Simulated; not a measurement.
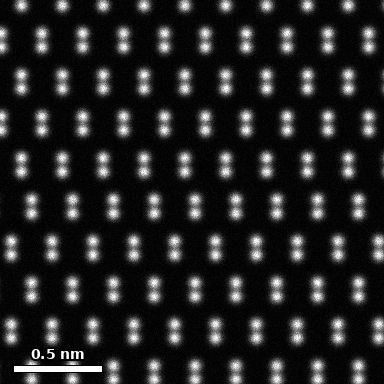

HAADF-like image of Ir (P6_3/mmc, No. 194) along [101]. Simulation: incoherent imaging, intensity Z^1.7 per atom, probe width 0.55 Å, thin sample. Shot noise was added.

One planar defect was built into the perfect crystal by geometry alone, without relaxation. Host structure: coordinates from a relaxation at fixed volume with DFT PBE, spin-orbit coupling, plane waves, PAW; the starting structure was generated, so it need not be a known form of this composition.

Question: Find the planar defect and say what kind it is.

Answer: A planar fault (a stacking fault) runs horizontally about 11 Å below the top edge. The part above it is shifted along the boundary by 1/4 of the 2.34 Å repeat of the rows (0.6 Å to the right, the same as 1.8 Å to the left); both parts keep the same orientation.

Time and hardware: the PBE fixed-volume relaxation with spin-orbit coupling behind this (2 atoms in its input) took 52 s on 4 threads (processor not recorded). The program was a development build.
